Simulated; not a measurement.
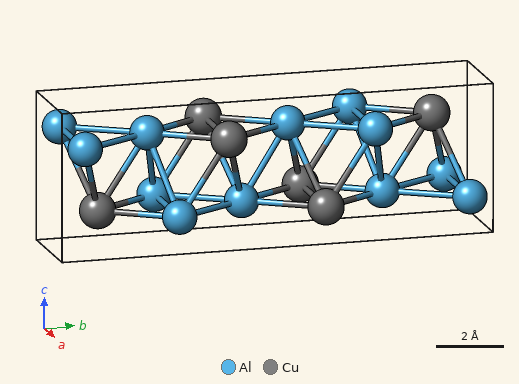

Drawn in the ball-and-stick manner and seen slightly off an axis. The outline marks the conventional unit cell. Cell: a = 2.85 Å, b = 13.48 Å, c = 4.62 Å, α = 90.00°, β = 90.00°, γ = 90.00°.

The cell started as a structure type filled with these elements by a generator (whether the compound takes this form wasn't checked). Earlier steps of the study may have refined or changed the cell and positions. It was the input of a calculation with the program.

Explain the picture.

Answer. The material is Al$_{2}$Cu. Space group Cmcm (No. 63), lattice base-centred orthorhombic. Content of the cell: 8 Al, 4 Cu (Z = 4). Around each Cu lie ten Al and two Cu in a distorted anticuboctahedral arrangement (about 2.6 to 2.8 Å to Al, 2.8 Å to Cu). Al takes two kinds of site: 4c with eight Al and four Cu in a distorted anticuboctahedral arrangement (about 2.7 to 2.8 Å to Al, 2.6 to 2.8 Å to Cu); 4c with six Al and six Cu in a distorted anticuboctahedral arrangement (about 2.7 to 2.8 Å to Al, 2.7 to 2.8 Å to Cu). The bonds build a three-dimensional framework.

The numbers come from DFT PBE, scalar-relativistic, plane waves, PAW, using 420 eV cutoff, k-points about 0.17 Å⁻¹ apart, Gaussian smearing of 0.1 eV, no spin polarisation.

Predict the gap.

Answer. No gap: in this calculation bands cross the Fermi level.

What charge does Bader's analysis assign to each element?

Answer. Al +0.45 e; Cu -0.91 e.

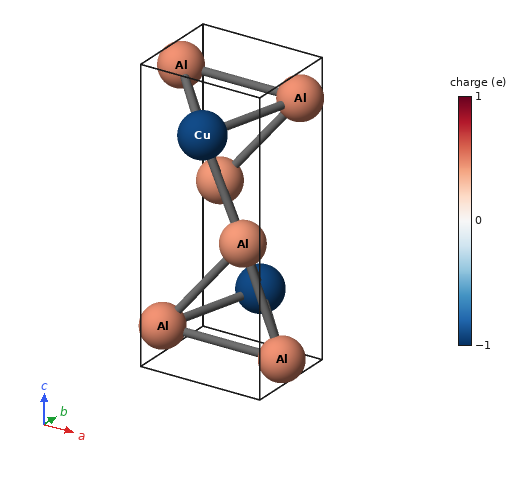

The atoms coloured by those charges. The run's cell of 6 atoms is drawn in a reduced setting, so axes and origin can differ from the first picture.

Are forces and stress small enough to call this relaxed?

Answer. Yes. All forces vanish to within 0.01 eV/Å. The pressure is 0.0 GPa, close to zero.

Time and hardware: the PBE single point behind this (6 atoms in its input) took 7.7 min (wall time) on one thread of Intel Xeon at 2.5 GHz (Skylake/Cascade Lake), with a peak memory of 1.3 GiB. Launch command: `dft run input.yaml --threads 1 --pin off --max-ram 2560MiB --backend cpu --events-out ev --progress --plain --runs-dir out`. The host was shared, and the program was a development build.
